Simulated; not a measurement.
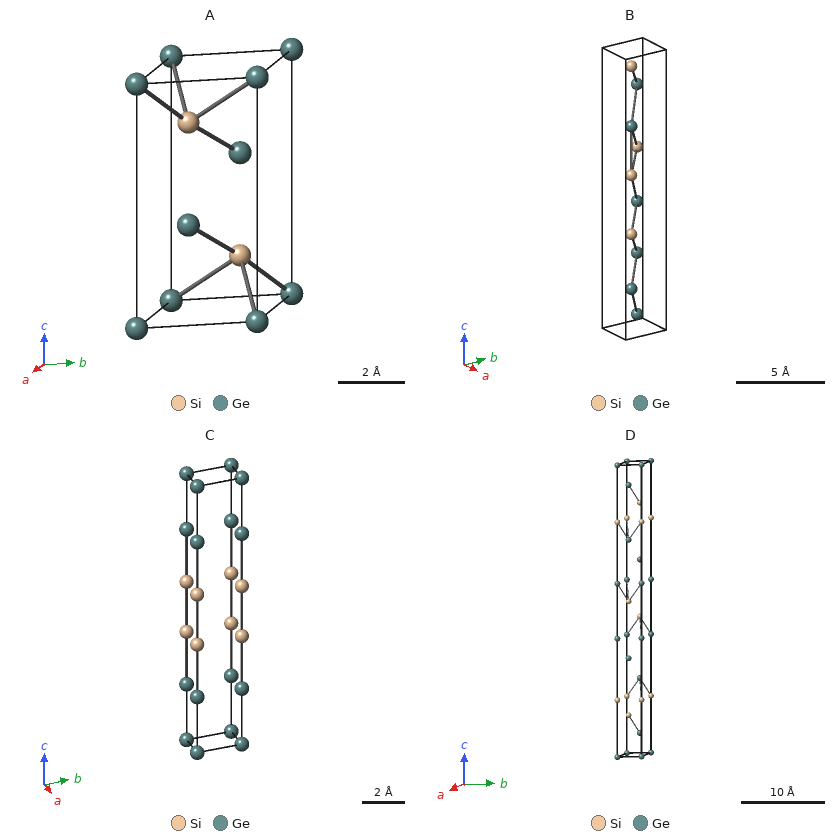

Four structures of Si2Ge3, each relaxed to rest (conventional cells in solid outline, small ones repeated, each panel with its own scale). Method: DFT PBE, scalar-relativistic, plane waves, PAW, without spin polarisation.

**Name the structure in each panel.**

A: 5 atoms a cell on a primitive hexagonal lattice, P-3m1; B: 10 atoms a cell on a primitive hexagonal lattice, P3m1; C: 5 atoms a cell on a primitive hexagonal lattice, P6/mmm; D: 15 atoms a cell on a rhombohedral (trigonal R) lattice, R-3m.

**Which of these is lowest in energy, and how far above it do the others lie?**

C, then A (+35 meV/atom), B (+44 meV/atom) and D (+136 meV/atom), energies at zero smearing.

**Collect the results in a table.**

| panel | structure | E − E(lowest) (meV/atom) | volume (Å³/atom) | gap (eV) |
| --- | --- | --- | --- | --- |
| C | P6/mmm | 0 | 17.7 | metal |
| A | P-3m1 | 35 | 19.0 | metal |
| B | P3m1 | 44 | 19.3 | metal |
| D | R-3m | 136 | 17.7 | metal |

Some of these may be structure types tried for this composition rather than known phases, and the most stable form need not be among them. Gaps are taken on the k-mesh, the band path or extra points of each run.

Wall times: PBE single point (5 atoms), 80 s; PBE cell relaxation (3 runs, 5 to 10 atoms), 3.6 to 18 min each. They ran on one thread of various Arm Neoverse and Intel Xeon processors. This isn't a like-for-like benchmark. The hosts were shared, and the program was a development build.
